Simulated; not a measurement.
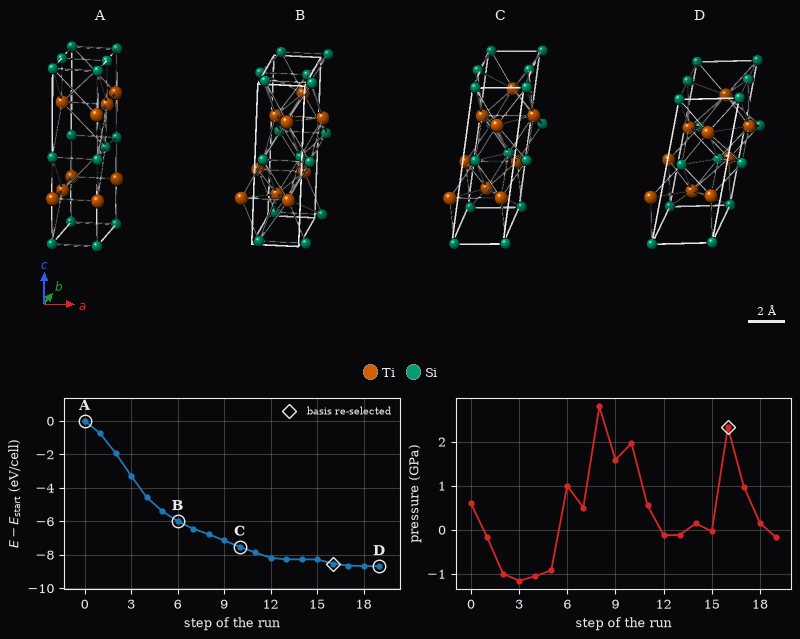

Frames of a relaxation of solid TiSi (a generated structure, set up in P1) (coarse preliminary run), marked on the history of the run. The picture is a ball-and-stick view of the cell of the calculation, seen slightly off an axis.

All numbers below come from DFT PBE, scalar-relativistic, plane waves, PAW. (plane-wave cutoff 420 eV; k-point mesh 8 × 4 × 2; occupations gaussian; smearing width 0.2 eV; no spin polarisation; cell and atoms relaxed; force threshold 0.025 eV/Å; at most 60 steps)

Q: Describe the path.

A: The run was cut off at its time limit before it had confirmed the relaxation, so the last structure need not be the relaxed one. After 18 accepted moves (19 points after the start) the energy has fallen by 8.679 eV per cell of the calculation. The largest force component goes from 1.1 to 0.025 eV/Å. Pressure: 0.60 GPa at the start and −0.17 GPa at the end. The SCF was repeated once at an unchanged geometry on a basis and grid sized afresh for the cell, which shifted the energy by 0.246 eV per cell of the calculation at most. The largest move relative to the cell is that of a Ti atom, 1.33 Å roughly along [−3 −1 0]. By element the largest moves are Ti 1.33 Å, Si 1.02 Å. The volume changes by −9.3 %, with a 2.620 → 3.506 Å (+33.9 %), b 5.252 → 4.981 Å (−5.2 %), c 10.157 → 8.316 Å (−18.1 %), α 88.7° → 63.7°, β 89.5° → 78.0°, γ 92.0° → 90.1°. Some distances before and after: Ti–Ti 6.111 → 3.044 Å, Si–Ti 4.348 → 2.654 Å, Si–Ti 4.321 → 2.653 Å, Si–Si 2.623 → 3.874 Å. New bonds form, among them: Si–Ti (3.53 → 2.65 Å), Si–Ti (3.55 → 2.54 Å), Si–Ti (3.57 → 2.65 Å), Si–Ti (3.60 → 2.57 Å). Among the angles between lasting bonds that change: Ti–Si–Ti 178.3° → 88.7°, Si–Ti–Si 177.1° → 89.6°, Ti–Si–Ti 174.6° → 88.7°. The space group (tolerance 0.01 Å) goes from P1 (No. 1) to P-1 (No. 2). From step 0 to 6: a Ti atom moves most (0.90 Å), volume −12.4 %, energy −5.986 eV per cell of the calculation. From step 6 to 10: a Ti atom moves most (0.41 Å), volume −0.6 %, energy −1.530 eV per cell of the calculation. From step 10 to 19: Ti atoms move most (0.35 Å), volume +4.2 %, energy −1.163 eV per cell of the calculation.

```csv
step,"E − E(0), meV/atom","largest force component, eV/Å","pressure, GPa","volume, Å³/atom",note
0,0.00,1.0828,0.60,17.451,
1,-92.49,0.8858,-0.16,17.369,
2,-239.81,1.3167,-1.00,17.058,
3,-408.88,1.5864,-1.15,16.576,
4,-569.61,1.4119,-1.05,16.085,
5,-672.03,0.6986,-0.92,15.723,
6,-748.20,0.3632,1.00,15.286,
7,-805.01,0.5874,0.51,15.167,
8,-845.32,0.4687,2.80,14.918,
9,-892.14,0.5874,1.59,15.152,
10,-939.44,0.6587,1.97,15.197,
11,-981.93,0.5875,0.56,15.343,
12,-1022.32,0.4975,-0.12,15.402,
13,-1033.20,0.1232,-0.12,15.388,
14,-1033.59,0.0483,0.15,15.374,
15,-1033.80,0.0124,-0.03,15.386,
16,-1064.53,0.0149,2.33,15.386,"same geometry, new basis"
17,-1080.09,0.0317,0.98,15.627,
18,-1083.95,0.0878,0.16,15.800,
19,-1084.82,0.0247,-0.17,15.831,
```

Timing: the PBE cell relaxation behind this (8 atoms in its input) was stopped at its time limit after 9.7 min of wall time on one thread of AMD EPYC (Zen 3), with a peak memory of 0.47 GiB. Launch command: `dft run input.yaml --threads 1 --pin off --max-ram 2560MiB --backend cpu --events-out ev --progress --plain --runs-dir out`. The host was shared, and the program was a development build.
